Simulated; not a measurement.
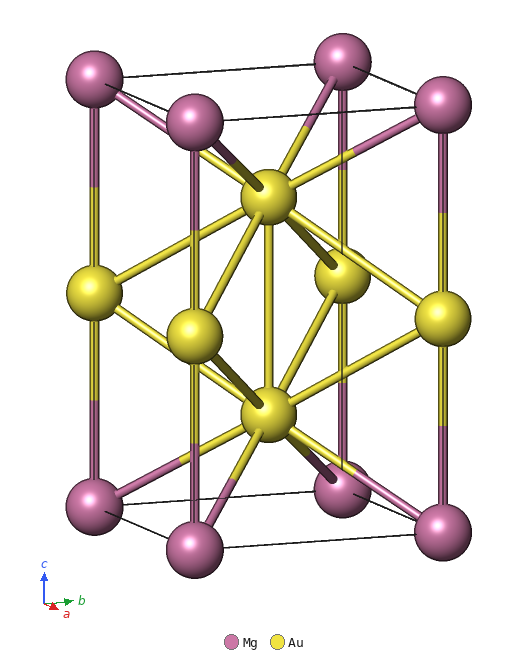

The crystal in a ball-and-stick representation, seen slightly off an axis. The edges of the conventional unit cell are marked. Cell: a = 3.55 Å, b = 3.55 Å, c = 5.76 Å, α = 90.00°, β = 90.00°, γ = 90.00°.

The structure was taken from a structure type filled with these elements by a generator (whether the compound takes this form wasn't checked). Earlier steps of the study may have refined or changed the cell and positions. It was run through an electronic-structure code as a DFT input.

Question: Summary of the structure:

Answer: The stoichiometry is MgAu₃. It is primitive tetragonal, space group P4/mmm (No. 123). One cell contains 1 Mg, 3 Au, 4 atoms in all. The coordination shell of Mg holds ten Au at about 2.9 Å. Au takes two kinds of site: 2h with six Au and four Mg (about 2.8 to 2.9 Å to Au, 2.9 Å to Mg); 1b with eight Au and two Mg (about 2.9 Å to Au, 2.9 Å to Mg). The bonds build a three-dimensional framework.

All computed values are from DFT PBEsol, scalar-relativistic, plane waves, PAW. Settings: 420 eV cutoff, k-grid 14×14×8, Gaussian smearing of 0.1 eV, no spin polarisation.

Question: How large a gap does the method give, if there is one?

Answer: No gap: in this calculation bands cross the Fermi level.

Question: How are the electrons shared out in a Bader analysis?

Answer: Mg +1.60 e; Au -0.65 to -0.31 e.

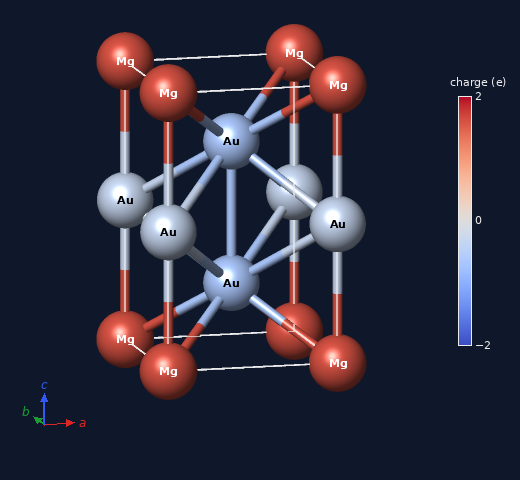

The atoms coloured by those charges. The run's cell of 4 atoms is drawn.

Question: Is the structure in equilibrium?

Answer: No. The largest force is 0.16 eV/Å, on Au. The pressure is -5.7 GPa, so the cell would contract.
